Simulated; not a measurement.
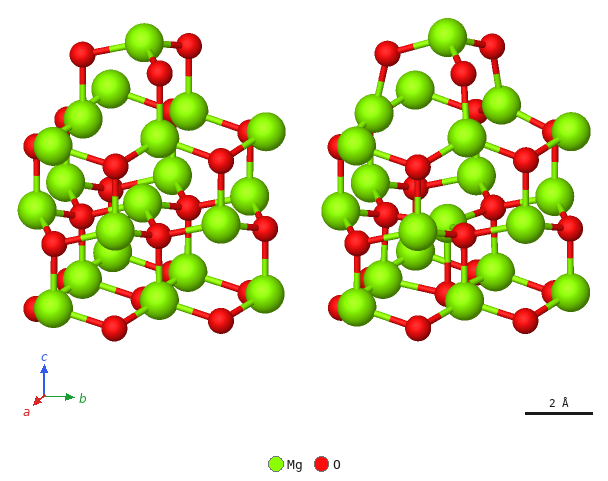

Two geometries of a defect cell of composition Mg48O47 (cell charge +2), drawn at one scale. One is the start of a relaxation, the other its converged end. A ball-and-stick model of the atoms within 5.0 Å of the atom that moves most (axes of the cell of the calculation (origin shifted)), seen slightly off an axis.

Level of theory: DFT, PBEsol, PAW, plane waves. (plane-wave cutoff 420 eV; k-point mesh 1 × 1 × 1; mesh shifted by (0.25, 0.25, 0.25); no spin polarisation; atoms relaxed in a fixed cell; force threshold 0.03 eV/Å; at most 80 steps)

Which one is relaxed?

Answer. The right one is the relaxed one. A Mg atom moves most: 0.64 Å along −c. By element the largest moves are Mg 0.64 Å, O 0.18 Å. The cell doesn't change. Among the contacts that change: Mg–O 3.017 → 2.203 Å, Mg–Mg 3.188 → 2.763 Å, Mg–Mg 3.163 → 2.763 Å, Mg–O 2.006 → 1.891 Å. New near contacts form, among them: Mg–O (3.02 → 2.20 Å). Among the angles between lasting bonds that change: Mg–O–Mg 105.6° → 88.8°, Mg–O–Mg 104.6° → 88.8°, O–Mg–O 111.9° → 124.4°. The energy falls by 3.310 eV per cell of the calculation in 5 accepted moves (6 points after the start). Largest force component: 2.6 eV/Å at the start, 0.019 eV/Å at the end. 1 step only repeated the SCF at the same geometry. Cost: 5.7 s on 1 × NVIDIA GB200 with 8 threads of Arm Neoverse-V2, peak memory 1.9 GiB.

Limits of the set-up: the cell is charged, on a uniform background, and energies carry no finite-size correction.
